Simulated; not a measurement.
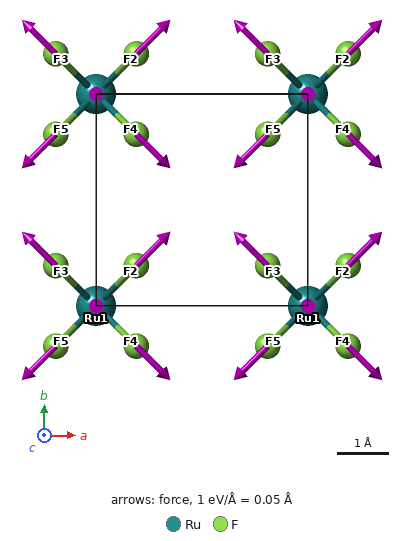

Starting geometry of crystalline RuF4 (built on the random type) (coarse preliminary run) with the computed forces as purple arrows. Style: ball-and-stick. Shown: the cell of the calculation, along the c axis.

Case: random cell with space group P4mm (No. 99).

All numbers below come from an electronic-structure code, DFT PBE, scalar-relativistic, plane waves, PAW.

The input:
```yaml
crystal:
  lattice:
    - [4.1708591844, 0.0, 0.0]
    - [0.0, 4.1708591844, 0.0]
    - [0.0, 0.0, 3.8211374812]
  atoms:
    - { symbol: Ru, position: [0.0, 0.0, 0.3668041521], spin: 1.0 }
    - { symbol: F, position: [0.190099707, 0.190099707, 0.75] }
    - { symbol: F, position: [0.809900293, 0.190099707, 0.75] }
    - { symbol: F, position: [0.190099707, 0.809900293, 0.75] }
    - { symbol: F, position: [0.809900293, 0.809900293, 0.75] }
basis:
  ecutwfc: 420
kpoints:
  mp_grid: { grid: [4, 4, 4] }
hamiltonian:
  xc: pbe
scf:
  occupations: { method: gaussian, width: 0.1 }
  lower_state_search: "off"
output:
  forces: true
  stress: true
  eigenvalues: true
  populations: true
magnetization:
  spin_polarized: true
relax:
  adjacent_minimum: "off"
  f_tol: 0.04
  max_steps: 70
  cell: { stress_tol: 0.4 }
```

Launched with:
```bash
dft run input.yaml --threads 1 --pin off --max-ram 2560MiB --backend cpu --events-out ev --progress --plain --runs-dir out
```

What follows when this structure is relaxed?

Answer. It isn't relaxed: the largest force vector, on F atoms, is 19.10 eV/Å. The final displacements follow the starting forces only in part (cosine between the two patterns 0.81). Over 17 accepted moves (23 points after the start) the energy falls by 3416 meV per atom. The largest force component goes from 13 to 0.001 eV/Å. Pressure: 76.40 GPa at the start and 0.14 GPa at the end. The line search rejected the trial step at point 9 of the run, counted from 0. The SCF was repeated 5 times at an unchanged geometry on a basis and grid sized afresh for the cell, which shifted the energy by 56.7 meV per atom at most. Ru1 moves most relative to the cell: 0.25 Å along −c. By element the largest moves are Ru 0.25 Å, F 0.14 Å. Cell: a = b 4.171 → 5.480 Å (+31.4 %), c 3.821 → 2.631 Å (−31.2 %). Volume +18.8 %. Among the contacts that change: Ru1–Ru1 3.821 → 2.631 Å, F2–F3 1.586 → 2.255 Å, Ru1–F2 2.610 → 2.067 Å, Ru1–F2 (another image) 1.844 → 2.067 Å. Among the angles between lasting bonds that change: F2–Ru1–F5 74.9° → 101.0°. The space group (tolerance 0.01 Å) goes from P4mm (No. 99) to P4/mmm (No. 123). The program noted that the starting moments weren't kept. The run may lie on a higher electronic state than the lowest, so the end point isn't shown to be the ground-state structure.

Limits of the set-up: the k-point mesh is coarse for a cell with partly filled bands.

The PBE cell relaxation behind this (5 atoms in its input) needed 3.7 min of wall time on one thread of Intel Xeon 6975P-C (Granite Rapids), with a peak memory of 0.41 GiB. The host was shared, so the time is rough. The program was a development build.
